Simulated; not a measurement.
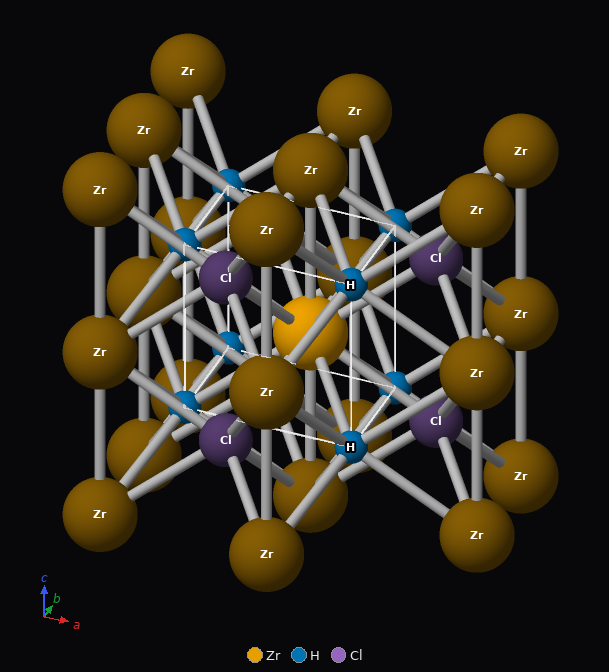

Ball-and-stick drawing of the structure, looking slightly off an axis. One conventional unit cell is outlined, and atoms on its boundary appear in each equivalent place. Bonded atoms from the next cells complete the picture, in fainter colours. Cell: a = 3.99 Å, b = 3.99 Å, c = 3.03 Å, α = 90.00°, β = 90.00°, γ = 120.00°.

Starting structure: a structure type filled with these elements by a generator (whether the compound takes this form wasn't checked). Earlier steps of the study may have refined or changed the cell and positions. An electronic-structure calculation with the program was run on it.

Question: Explain the picture.

Answer: The material is ZrHCl. It is primitive hexagonal, space group P-6m2 (No. 187). With Z = 1, the cell contains 1 Zr, 1 H, 1 Cl. From the bonds in the picture, the coordination numbers come out as Zr 14, H 6 and Cl 6.

Computed with DFT PBE, scalar-relativistic, plane waves, PAW. Settings: wavefunction cutoff 420 eV, k-point mesh 12×12×16, Gaussian smearing of 0.1 eV, no spin polarisation.

Question: Predict the gap.

Answer: No gap: in this calculation bands cross the Fermi level.

Question: What charge does Bader's analysis assign to each element?

Answer: Zr +1.41 e; H -0.49 e; Cl -0.92 e.

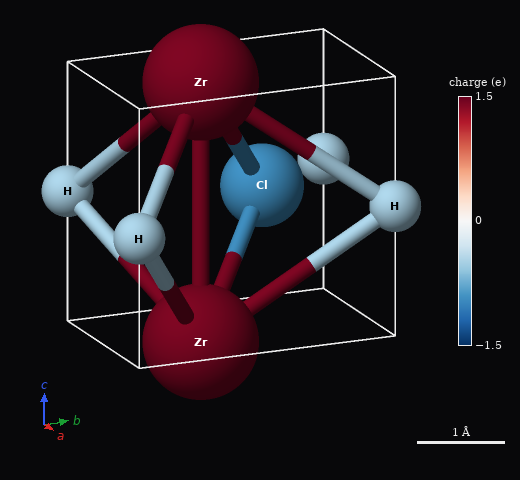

The atoms coloured by those charges. The run's cell of 3 atoms is drawn, so axes and origin can differ from the first picture.

Question: Is this the optimised geometry for these settings?

Answer: Yes. All forces vanish to within 0.01 eV/Å. The pressure is 0.0 GPa, close to zero.

The PBE single point behind this (3 atoms in its input) took 30 s on one thread of Intel Xeon Platinum 8488C (Sapphire Rapids), with a peak memory of 0.49 GiB. The command was `dft run input.yaml --threads 1 --pin off --max-ram 2560MiB --backend cpu --events-out ev --progress --plain --runs-dir out`. The host was shared, so the time is rough. The program was a development build.
